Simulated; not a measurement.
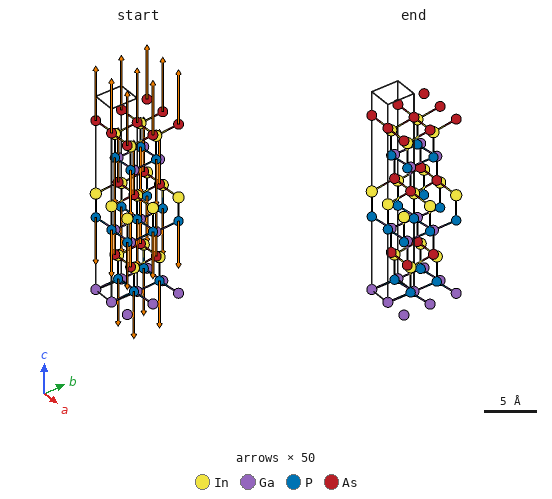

The structure of solid InGaAsP (a generated structure, set up in R3m) (coarse preliminary run) before (left) and after (right) a relaxation, at one scale. The orange arrows give the displacements (the part carried along by the change of the cell is left out), 50 times their true length.

Style: ball-and-stick. Shown: the conventional cell (3 times the calculation's cell), repeated 2 × 2 × 1 with one cell outlined, slightly off an axis. Lengths and directions refer to the drawn axes.

Method: DFT PBE, scalar-relativistic, plane waves, PAW. Settings: plane-wave cutoff 420 eV; k-point mesh 6 × 6 × 6; occupations gaussian; smearing width 0.1 eV; no spin polarisation; cell and atoms relaxed; force threshold 0.05 eV/Å; at most 80 steps.

> What changed between the two?

The atom that moves furthest relative to the cell is the As atom (0.11 Å along +c). Largest moves by element: As 0.11 Å, P 0.10 Å, In 0.01 Å. Ga stays in place. The volume changes by +6.6 %, with a = b 4.059 → 4.141 Å (+2.0 %), c 19.880 → 20.360 Å (+2.4 %). Among the contacts that change: In–P 2.436 → 2.581 Å, As–In 2.503 → 2.602 Å, As–Ga 2.532 → 2.477 Å, Ga–P 2.469 → 2.492 Å. Bond angles that change, for instance: As–In–As 108.4° → 105.5°, In–As–In 108.4° → 105.5°, P–In–As 110.6° → 113.2°. The space group stays R3m (No. 160). Over 2 accepted moves (3 points after the start) the energy falls by 0.235 eV per cell of the calculation. Largest force component: 1.5 eV/Å at the start, 0.04 eV/Å at the end. Pressure: 5.24 GPa at the start and −0.15 GPa at the end. The SCF was repeated once at an unchanged geometry on a basis and grid sized afresh for the cell, which shifted the energy by 1.4 meV per cell of the calculation at most.

Cost: the PBE cell relaxation behind this (4 atoms in its input) took 13 s on 2 threads of Intel Xeon Platinum 8488C (Sapphire Rapids), with a peak memory of 0.5 GiB. Launch command: `dft run input.yaml --threads 2 --pin off --max-ram 7168MiB --backend cpu --events-out ev --progress --plain --runs-dir out`. The host was shared with other jobs. The program was a development build.
